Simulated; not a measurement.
MgCdTe2

```cif
data_structure
_symmetry_space_group_name_H-M 'P 1'
_symmetry_Int_Tables_number 1
_cell_length_a 4.6070
_cell_length_b 4.6070
_cell_length_c 7.5190
_cell_angle_alpha 90.000
_cell_angle_beta 90.000
_cell_angle_gamma 120.000
_cell_volume 138.20
loop_
_atom_site_label
_atom_site_type_symbol
_atom_site_fract_x
_atom_site_fract_y
_atom_site_fract_z
_atom_site_occupancy
Mg1 Mg 0.33333 0.66667 0.99734 1
Cd1 Cd 0.66667 0.33333 0.50200 1
Te1 Te 0.33333 0.66667 0.37075 1
Te2 Te 0.66667 0.33333 0.87991 1
```

Space group P3m1; started from the ordered alloy on wurtzite lattice prototype, which need not be the ambient phase.

The calculation used DFT, r2SCAN, plane waves, PAW.

In a PAW calculation such maps are meaningful between the atoms, not at the nuclei.

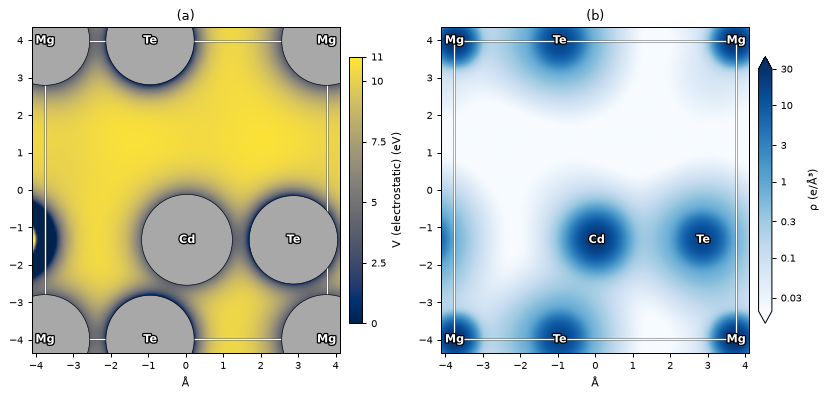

Figure 1. (a) electrostatic potential energy of an electron; (b) valence electron density on the (110) plane of the conventional cell. Grey discs cover the atomic cores in the potential map.

What do the fields say about this system?

Atoms in the plane: Mg, Cd and Te. Mg–Te (2.80 Å): the density is about 0.32 e/Å³ at the midpoint. Cd–Te (2.84 Å): ρ at the midpoint is about 0.34 e/Å³. Between the atoms the lowest density in this plane is 0.005 e/Å³. Outside the cores the potential energy rises away from the atoms and is highest about 2.8 Å from the nearest atoms; its zero is arbitrary.

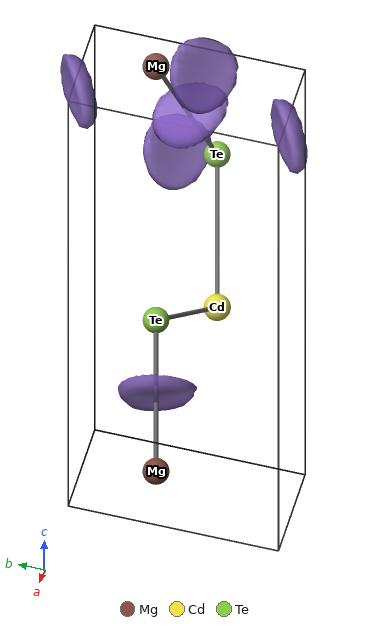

Figure 2. Isosurface of the electron localisation function at 0.8 (purple), seen at an oblique angle. Core shells and regions of very low density are left out. Sticks mark near contacts.

Describe the localisation domains.

The surface consists of four lobes of the valence shell of Te pointing towards Mg (polar bonds), counted in one cell of 4 atoms. Regions shared between cells count once. Profiles from the grid: Mg–Te (2.80 Å): the ELF peaks at about 0.85 in the valence shell of Te, 1.4 Å from its nucleus, and is about 0.85 at the midpoint. Cd–Te (2.84 Å): the ELF is about 0.50 at the midpoint.

Metal or insulator at this level of theory?

It is gapped, with a Kohn–Sham gap of 1.8 eV at the computed k-points (the band edges may lie off the mesh, which would make the gap smaller).

Timing: the r2SCAN relaxation behind this (4 atoms in its input) took 1.9 min of wall time on 2 threads of Intel Xeon at 2.5 GHz (Skylake/Cascade Lake). The command was `dft run input.yaml --threads 2 --pin off --max-ram 2211MiB --backend cpu --events-out ev --progress --plain --runs-dir out`. The host was shared with other jobs. The program was a development build.
